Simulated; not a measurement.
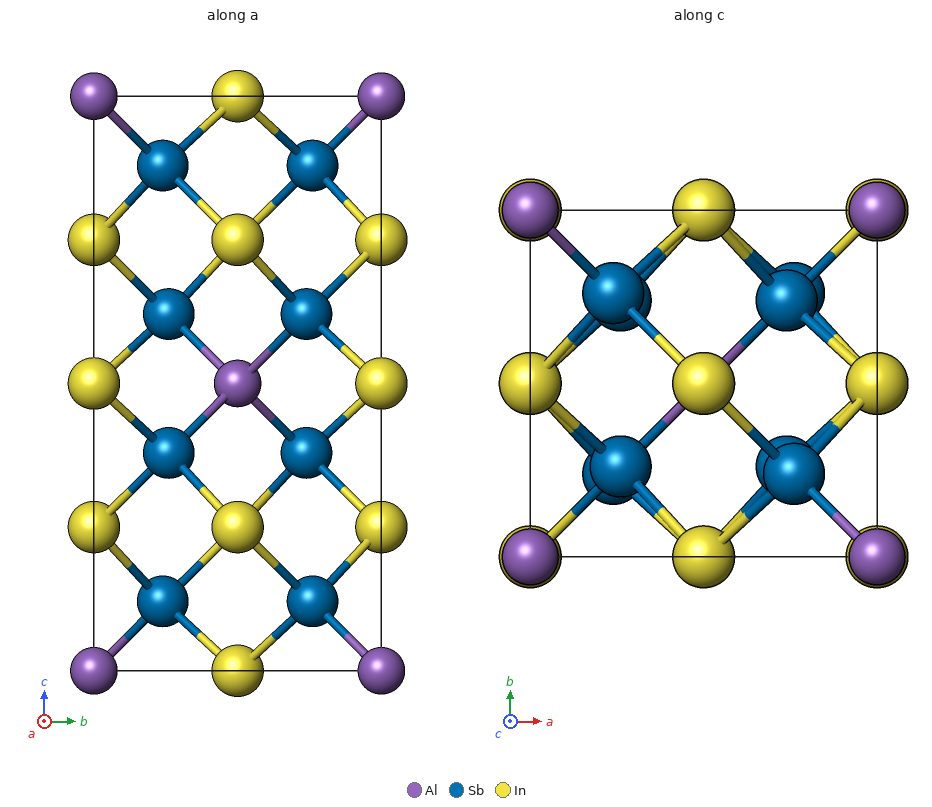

The image is a ball-and-stick drawing of a crystal, viewed along the a axis and along the c axis. The wireframe shows the conventional unit cell.

AlIn$_{3}$Sb$_{4}$, space group I-42m (No. 121), a = 6.46 Å, b = 6.46 Å, c = 12.90 Å, α = 90.00°, β = 90.00°, γ = 90.00°.

The numbers come from an electronic-structure code, difference of finished runs, DFT, r2SCAN, plane waves, PAW, using a basis cut at 500 eV.

> Predict the gap.

A semiconductor at this level, with a gap of 0.51 eV.

It goes back to a structure type filled with these elements by a generator (whether the compound takes this form wasn't checked). Earlier steps of the study may have refined or changed the cell and positions. A calculation with the program used it as input.
